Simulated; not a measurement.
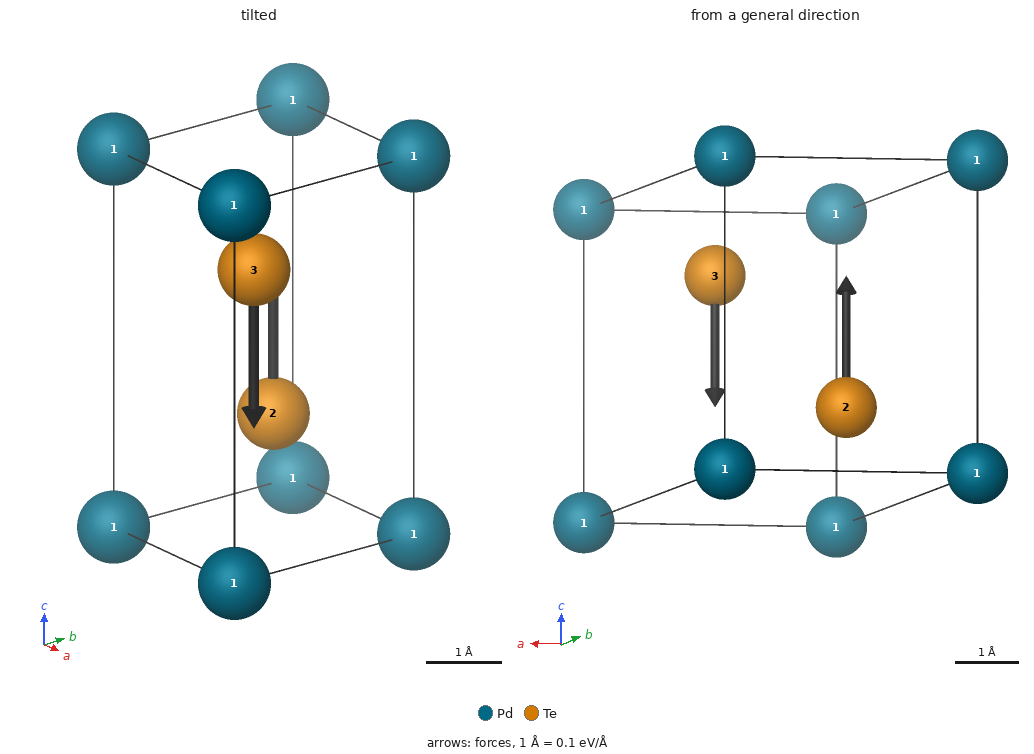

The structure above is drawn in spheres-only style and viewed slightly off an axis and from a general direction. The frame is the simulation cell; atoms at its boundary are shown with their periodic copies. The arrows are the computed forces on the atoms.

System: Te$_{2}$Pd. Computational set-up: DFT, PBE, plane waves, PAW, plane-wave cutoff 420 eV, 12×12×6 k-mesh, Fermi-Dirac smearing of 0.02 eV, no spin polarisation.

Question: Is this an equilibrium geometry?

Answer: No. The atoms still feel forces of up to about 0.17 eV/Å, above a usual threshold of 0.01 to 0.03 eV/Å.

Question: On which atom is the force largest?

Answer: Te2 and Te3, about 0.17 eV/Å.

The model was built from a structure type filled with these elements by a generator (whether the compound takes this form wasn't checked). Earlier steps of the study may have refined or changed the cell and positions. It went into a calculation with the program.

Timing: the PBE band structure behind this (3 atoms in its input) took 2.9 s (wall time) on 4 threads of Intel Xeon Platinum 8488C (Sapphire Rapids), with a peak memory of 0.56 GiB. The host was shared, and the program was a development build.
